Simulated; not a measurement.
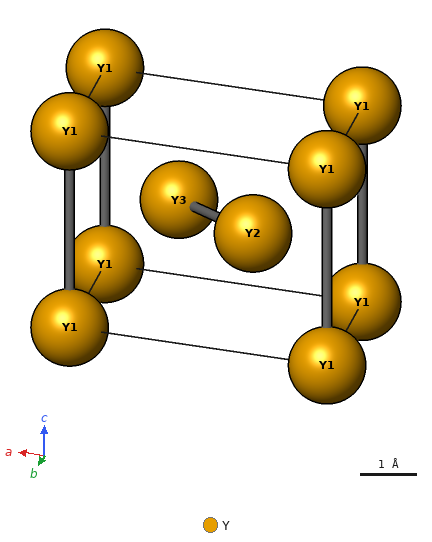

Fig. 1: The structure as given in the input (ball-and-stick view of the cell of the calculation, seen at an oblique angle; atoms are numbered from 1 in the order of the input).

## What a change does: single-point calculation on Y

System: Y (3 atoms in the cell).
Method of the first run: DFT, PBE, plane waves (420 eV) with PAW, scalar-relativistic, spin-polarised.

Text and figures count atoms from 1; the logs count them from 0 in places.

## The input, the first run
```yaml
crystal:
  lattice:
    - [5.7875607359, 0.0, 0.0]
    - [-2.8937803679, 5.0121746232, 0.0]
    - [0.0, 0.0, 3.6245017214]
  atoms:
    - { symbol: "Y", position: [0.0, 0.0, 0.0], spin: 1.0 }
    - { symbol: "Y", position: [0.3333333333, 0.6666666667, 0.5], spin: 1.0 }
    - { symbol: "Y", position: [0.6666666667, 0.3333333333, 0.5], spin: 1.0 }
hamiltonian:
  xc: pbe
  pseudopotentials:
    kind: paw
    paw:
      "Y": "pseudopotentials/Y.paw"
basis:
  ecutwfc: 420
  fft_grid_basis: typed
kpoints:
  mp_grid: { grid: [9, 9, 12], shift: [0, 0, 0] }
magnetization:
  spin_polarized: true
scf:
  occupations: { method: fermi_dirac, width: 0.05 }
output:
  stress: true
  write_density: true
  write_potential: true
  elf: true
  volumetric_format: npy
```

Hardware: 2 threads of an Arm (aarch64) CPU, shared host.

## Output, shortened to warnings, some set-up lines, iterations and results (the first run)
```
WARN: the starting moments were not kept: the SCF closed with an absolute magnetisation of 9.5e-5 μB, where they sum to 3 μB in size (3 sites). That is at most 0.1 of that sum. Measured as dr2_m measures the in/out step, that magnetisation stands 3.0e-10 eV from none, at or under the dr2_threshold of 1.0e-7 eV: it is no larger than a step whose dr2_m would equal this threshold. The system may …
Basis set: ecut = 420 eV, 2089 PW (Γ)
Symmetry: 24 space group operations
k-points: 84 of 972
Initial density: superposition of atomic densities (chi_scale 0.1, normalization cell)
[...]
SCF iter   1: F=—  HF=-11545.873310 eV  |F-HF|=—  |Δ(HF+E_count)|=         —  Δρ=1.77e-2 (↑1.77e-2 ↓1.01e-2)  dr2=3.67e-1  dr2_m=1.49e-1  M=1.338 μB ∫|m|=1.338 μB  β_m=0.30  …
SCF iter   2: F=—  HF=-11545.814952 eV  |F-HF|=—  |Δ(HF+E_count)|=   5.84e-2  Δρ=1.33e-2 (↑1.33e-2 ↓7.49e-3)  dr2=2.33e-1  dr2_m=7.98e-2  M=1.252 μB ∫|m|=1.252 μB  β_m=0.65  …
SCF iter   3: F=—  HF=-11545.761398 eV  |F-HF|=—  |Δ(HF+E_count)|=   5.36e-2  Δρ=1.37e-3 (↑1.30e-3 ↓1.37e-3)  dr2=4.96e-3  dr2_m=5.84e-4  M=0.855 μB ∫|m|=0.855 μB  β_m=0.82  …
SCF iter   4: F=—  HF=-11545.765569 eV  |F-HF|=—  |Δ(HF+E_count)|=   4.17e-3  Δρ=5.94e-4 (↑5.06e-4 ↓5.94e-4)  dr2=3.27e-4  dr2_m=2.55e-4  M=0.686 μB ∫|m|=0.686 μB  β_m=0.91  …
SCF iter   5: F=—  HF=-11545.767309 eV  |F-HF|=—  |Δ(HF+E_count)|=   1.74e-3  Δρ=4.63e-4 (↑4.16e-4 ↓4.63e-4)  dr2=7.41e-5  dr2_m=1.81e-4  M=0.588 μB ∫|m|=0.588 μB  β_m=0.96  …
[... 5 lines ...]
SCF iter  11: F=—  HF=-11545.770879 eV  |F-HF|=—  |Δ(HF+E_count)|=   5.21e-6  Δρ=1.07e-5 (↑1.07e-5 ↓8.21e-6)  dr2=6.49e-7  dr2_m=3.86e-8  M=0.012 μB ∫|m|=0.012 μB  β_m=1.00  …
SCF iter  12: F=—  HF=-11545.770880 eV  |F-HF|=—  |Δ(HF+E_count)|=   9.65e-7  Δρ=2.44e-6 (↑1.80e-6 ↓2.44e-6)  dr2=3.54e-8  dr2_m=1.88e-9  M=0.001 μB ∫|m|=0.001 μB  β_m=1.00  …
SCF iter  13: F=—  HF=-11545.770880 eV  |F-HF|=—  |Δ(HF+E_count)|=   6.32e-9  Δρ=5.07e-7 (↑3.43e-7 ↓5.07e-7)  dr2=8.02e-10  dr2_m=1.21e-10  M=0.000 μB ∫|m|=0.000 μB  β_m=1.00 …
SCF iter  14: F=-11545.770880 eV  HF=-11545.770880 eV  |F-HF|=1.09e-11  |Δ(HF+E_count)|=  3.84e-10  Δρ=1.22e-7 (↑1.22e-7 ↓7.76e-8)  dr2=2.53e-11  dr2_m=7.15e-12  M=-0.000 μB …
SCF 1 converged in 14 iterations: F = -11545.770880 eV  dr2 = 2.53e-11
WARN: the starting moments were not kept: the SCF closed with an absolute magnetisation of 9.5e-5 μB, where they sum to 3 μB in size (3 sites). That is at most 0.1 of that sum. Measured as dr2_m measures the in/out step, that magnetisation stands 3.0e-10 eV from none, at or under the dr2_threshold …
SCF converged after 14 iterations
Magnetization: -0.0001 μB (16.5000 up, 16.5000 down)
Absolute magnetization: 0.0001 μB (∫|ρ↑−ρ↓|, with the PAW one-centre terms)
Spin contamination: 0.0000 ħ² per cell (⟨S²⟩ above its minimum at these occupations)
Per-site moments (μB) at R_I (Å): [(-2.3948594322862678e-5, 1.4951069600775), (-1.1766031739582932e-5, 1.3783480213847796), (-1.1766031739582934e-5, 1.3783480213847796)]
Free energy (F): -11545.770880 eV
Harris-Foulkes:  -11545.770880 eV  (|F-HF|=1.09e-11)
Internal energy: -11545.716322 eV  (E = F + TS)
E sigma→0 (E₀):  -11545.743601 eV
Entropy (-TS):   -0.054558 eV (-18.186 meV/atom)
Fermi energy:    8.574400 eV
--- Per-component energies (eV) ---
  E_band       = -393.967240
  E_kinetic    = 909.739308
  E_local      = -1919.871557  (includes V_loc(G=0)·N_el)
  E_nonlocal   = 149.936067
  E_hartree    = 609.573579
  E_xc         = -517.134865
  E_vxc        = -593.344191  (∫ρ·V_xc dr)
  E_paw        = -8475.889927  (= ΣΔE_a)
[...]
```

The input of the second run differs as follows (lines with − go, lines with + come):
```diff
-    - [5.7875607359, 0.0, 0.0]
-    - [-2.8937803679, 5.0121746232, 0.0]
-    - [0.0, 0.0, 3.6245017214]
+    - [5.8581477015, 0.0, 0.0]
+    - [-2.9290738507, 5.0733047287, 0.0]
+    - [0.0, 0.0, 3.6687073186]
```

What does this change do to the results?

With the same functional and potentials, the second run lies 25.9 meV per atom higher. The pressure goes from −2.66 to −3.71 GPa. The volume per atom goes from 35.05 to 36.34 Å³. The cell is scaled evenly with the atoms at fixed fractional positions, so −ΔP/Δ ln V estimates the bulk modulus midway between the two volumes: about 29 GPa. The number of SCF iterations is the same. The plane waves at Γ go from 2089 to 2137.

## Output, shortened to warnings, some set-up lines, iterations and results (the second run)
```
WARN: the starting moments were not kept: the SCF closed with an absolute magnetisation of 1.1e-4 μB, where they sum to 3 μB in size (3 sites). That is at most 0.1 of that sum. Measured as dr2_m measures the in/out step, that magnetisation stands 3.9e-10 eV from none, at or under the dr2_threshold of 1.0e-7 eV: it is no larger than a step whose dr2_m would equal this threshold. The system may …
Basis set: ecut = 420 eV, 2137 PW (Γ)
Symmetry: 24 space group operations
k-points: 84 of 972
Initial density: superposition of atomic densities (chi_scale 0.1, normalization cell)
[...]
SCF iter   1: F=—  HF=-11545.815030 eV  |F-HF|=—  |Δ(HF+E_count)|=         —  Δρ=1.74e-2 (↑1.74e-2 ↓9.76e-3)  dr2=3.87e-1  dr2_m=1.48e-1  M=1.358 μB ∫|m|=1.358 μB  β_m=0.30  …
SCF iter   2: F=—  HF=-11545.749064 eV  |F-HF|=—  |Δ(HF+E_count)|=   6.60e-2  Δρ=1.31e-2 (↑1.31e-2 ↓7.20e-3)  dr2=2.47e-1  dr2_m=7.86e-2  M=1.275 μB ∫|m|=1.275 μB  β_m=0.65  …
SCF iter   3: F=—  HF=-11545.683117 eV  |F-HF|=—  |Δ(HF+E_count)|=   6.59e-2  Δρ=1.35e-3 (↑1.30e-3 ↓1.35e-3)  dr2=5.21e-3  dr2_m=5.81e-4  M=0.884 μB ∫|m|=0.884 μB  β_m=0.82  …
SCF iter   4: F=—  HF=-11545.687414 eV  |F-HF|=—  |Δ(HF+E_count)|=   4.30e-3  Δρ=5.87e-4 (↑5.03e-4 ↓5.87e-4)  dr2=3.68e-4  dr2_m=2.56e-4  M=0.715 μB ∫|m|=0.715 μB  β_m=0.91  …
SCF iter   5: F=—  HF=-11545.689206 eV  |F-HF|=—  |Δ(HF+E_count)|=   1.79e-3  Δρ=4.66e-4 (↑4.19e-4 ↓4.66e-4)  dr2=8.55e-5  dr2_m=1.90e-4  M=0.613 μB ∫|m|=0.613 μB  β_m=0.96  …
[... 5 lines ...]
SCF iter  11: F=—  HF=-11545.693153 eV  |F-HF|=—  |Δ(HF+E_count)|=   4.75e-6  Δρ=8.87e-6 (↑8.87e-6 ↓7.27e-6)  dr2=7.13e-7  dr2_m=1.47e-8  M=0.006 μB ∫|m|=0.006 μB  β_m=1.00  …
SCF iter  12: F=—  HF=-11545.693153 eV  |F-HF|=—  |Δ(HF+E_count)|=   1.67e-7  Δρ=1.65e-6 (↑1.01e-6 ↓1.65e-6)  dr2=2.56e-9  dr2_m=1.63e-9  M=-0.001 μB ∫|m|=0.001 μB  β_m=1.00  …
SCF iter  13: F=—  HF=-11545.693153 eV  |F-HF|=—  |Δ(HF+E_count)|=   2.88e-8  Δρ=4.14e-7 (↑4.14e-7 ↓3.37e-7)  dr2=1.24e-10  dr2_m=1.23e-10  M=-0.000 μB ∫|m|=0.000 μB  …
SCF iter  14: F=-11545.693153 eV  HF=-11545.693153 eV  |F-HF|=2.18e-11  |Δ(HF+E_count)|=  7.06e-10  Δρ=1.07e-7 (↑8.49e-8 ↓1.07e-7)  dr2=1.51e-11  dr2_m=8.01e-12  M=-0.000 μB …
SCF 1 converged in 14 iterations: F = -11545.693153 eV  dr2 = 1.51e-11
the search or the solves at the SCF's close seem to have found levels that the self-consistency loop had missed (the run counts 1). By its estimate they hold under 1e-12 electrons; where the run keeps them, the occupations were computed again with them
WARN: the starting moments were not kept: the SCF closed with an absolute magnetisation of 1.1e-4 μB, where they sum to 3 μB in size (3 sites). That is at most 0.1 of that sum. Measured as dr2_m measures the in/out step, that magnetisation stands 3.9e-10 eV from none, at or under the dr2_threshold …
SCF converged after 14 iterations
Magnetization: -0.0001 μB (16.4999 up, 16.5001 down)
Absolute magnetization: 0.0001 μB (∫|ρ↑−ρ↓|, with the PAW one-centre terms)
Spin contamination: 0.0000 ħ² per cell (⟨S²⟩ above its minimum at these occupations)
Per-site moments (μB) at R_I (Å): [(-2.730405279188197e-5, 1.5133417689225002), (-1.4280089910682925e-5, 1.3951588003815576), (-1.4280089910682935e-5, 1.3951588003815576)]
Free energy (F): -11545.693153 eV
Harris-Foulkes:  -11545.693153 eV  (|F-HF|=2.18e-11)
Internal energy: -11545.637456 eV  (E = F + TS)
E sigma→0 (E₀):  -11545.665304 eV
Entropy (-TS):   -0.055697 eV (-18.566 meV/atom)
Fermi energy:    8.197489 eV
--- Per-component energies (eV) ---
  E_band       = -408.710902
[...]
```

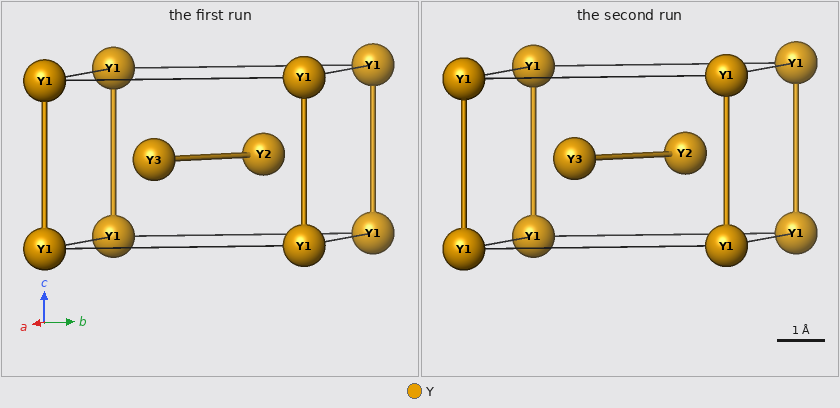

Fig. 2: The two input geometries at one scale (ball-and-stick view of the cell of the calculation, seen at an oblique angle). No atom moves by more than 0.005 Å relative to the cell. The volume changes by +3.7 %, with a = b 5.788 → 5.858 Å (+1.2 %), c 3.625 → 3.669 Å (+1.2 %). Among the contacts that change: Y1–Y1 3.625 → 3.669 Å, Y2–Y3 3.341 → 3.382 Å.

## The two runs side by side

| quantity | the first run | the second run |
| --- | --- | --- |
| outcome | converged | converged |
| free energy per atom (eV) | −3848.5903 | −3848.5644 |
| energy per atom, smearing taken to zero (eV) | −3848.5812 | −3848.5551 |
| net moment of the cell (μB) | 0.00 | 0.00 |
| absolute moment of the cell (μB) | 0.00 | 0.00 |
| pressure (GPa) | −2.66 | −3.71 |
| volume per atom (Å³) | 35.05 | 36.34 |
| SCF iterations | 14 | 14 |
| irreducible k-points | 84 | 84 |
| plane waves at Γ | 2089 | 2137 |
| wall time (shared host) | 19 s | 20 s |

For both runs: Warnings: starting moments were lost or changed.
